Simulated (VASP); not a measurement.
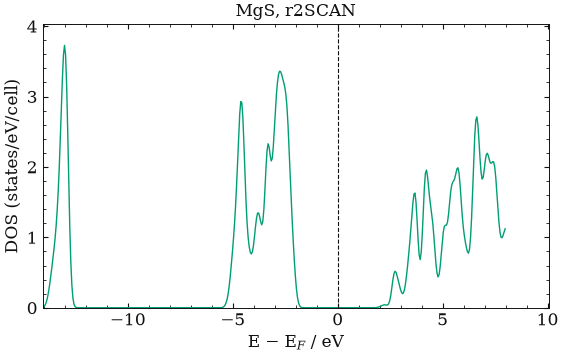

Density of states of MgS, space group F-43m (No. 216), 2 atoms in the cell, zincblende type. Method: DFT, r2SCAN, plane waves, PAW, 8×8×8 k mesh, 520 eV cutoff, Gaussian smearing of 0.01 eV (VASP 6.6.1). Energies are counted from the Fermi level, put mid-gap where there is a gap. The curve is built from the levels of the k mesh with Gaussians 0.3 eV wide, which also blur the band edges.

There is a gap; over the k points computed it is 4.13 eV (direct among those points). The upper group of valence states starts about 3.1 eV under the valence-band top (which lies at −2.1 eV on this axis), with a gap beneath it; it holds about 6 electrons a cell.

Cost: the r2SCAN single point behind this (2 atoms in its input) took 48 s of wall time on one MPI rank of Intel Xeon Platinum 8488C. The command was `mpirun -np 1 vasp_std`. The host was shared with other jobs, which can slow a run.
